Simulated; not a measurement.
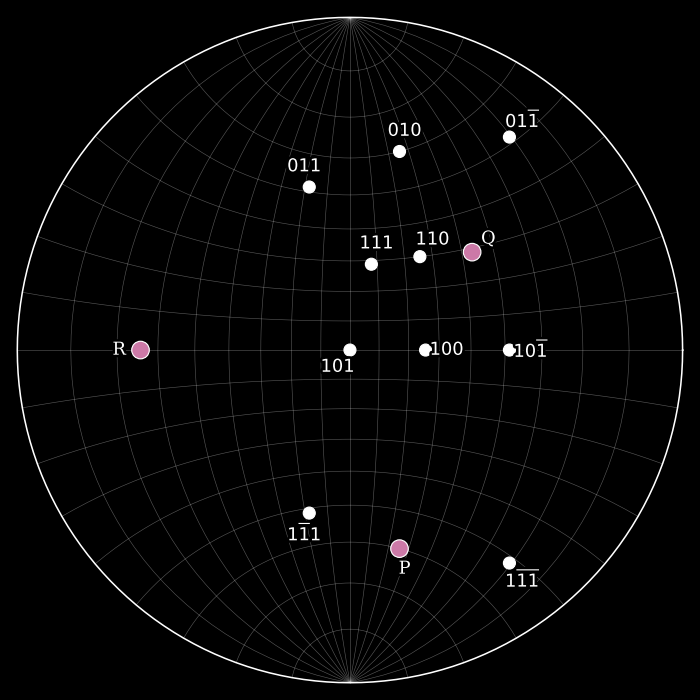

Crystal: HfN, the end point of a relaxation with DFT PBE, scalar-relativistic, plane waves, PAW; the starting structure was generated, so it need not be a known form of this composition. Stereographic projection of plane normals (upper hemisphere) centred on (1 0 1). All values are computed from the atomic coordinates in the standard setting (tolerance 0.002 Å).

a = 3.150 Å, b = 3.150 Å, c = 5.691 Å, α = 90.00°, β = 90.00°, γ = 120.00°.

> Index the poles marked P, Q, R.

P is (1 −1 0), in four indices (1 −1 0 0), 63.2° from the centre; Q is (1 1 −1), in four indices (1 1 −2 −1), 50.4° from the centre; R is (0 0 1), in four indices (0 0 0 1), 64.4° from the centre.

> What is the angle between the normals of (1 −1 1) and (1 1 −1), and what are their d_hkl = 1/|g|?

96.6°; d = 2.460 Å and 1.518 Å.

Cost: the PBE cell relaxation behind this (4 atoms in its input) needed 79 s of wall time on one thread of Arm Neoverse V1, with a peak memory of 0.43 GiB. The host was shared with other jobs. The program was a development build.
